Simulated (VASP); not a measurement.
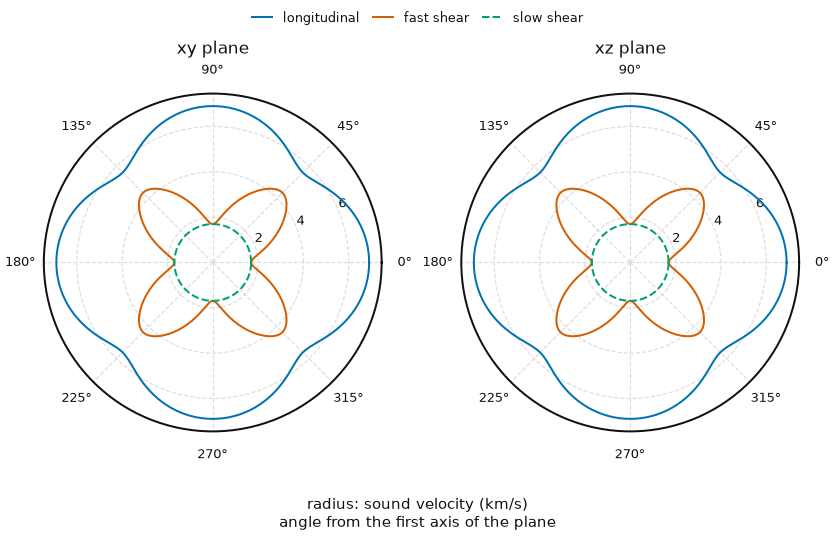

The plot gives the computed sound velocities against the direction of travel in the xy and xz planes, from the elastic constants and the density for Cu₃N, space group Pm-3m (No. 221) (cell built by us, not taken from a database).

The given structure:
```xyz
4
Lattice="3.7280 0.0000 0.0000 0.0000 3.7280 0.0000 0.0000 0.0000 3.7280" Properties=species:S:1:pos:R:3 pbc="T T T"
N     0.0000    0.0000    0.0000
Cu    1.8640    0.0000    0.0000
Cu    0.0000    1.8640    0.0000
Cu    0.0000    0.0000    1.8640
```

Method: plane-wave DFT, no spin polarisation; elastic constants in Voigt order on the axes of the given cell (VASP 6.6.1). Level: LDA.

- k mesh: 10×10×10
- occupations: Gaussian
- smearing width: 0.15 eV
- potentials: VASP PAW LDA potentials, recommended
- wave cutoff: 600 eV
- read at: relaxed cell

The cell shown is the relaxed one, at which the result was read.

Question: How fast does sound travel along the Cartesian axes?

Answer: Along x the longitudinal wave runs at 6.90 km/s and the transverse ones at 1.69 and 1.69 km/s, the same along y and z; along x + y they run at 5.62, 4.35 and 1.69 km/s (density 6.56 g/cm³).

Cost: the LDA elastic-constant run behind this (4 atoms in its input) took 42 min of wall time on one MPI rank of AMD EPYC 9R45 (Zen 5). Command: `mpirun -np 1 vasp_std > vasp.out`. The host was shared with other jobs.
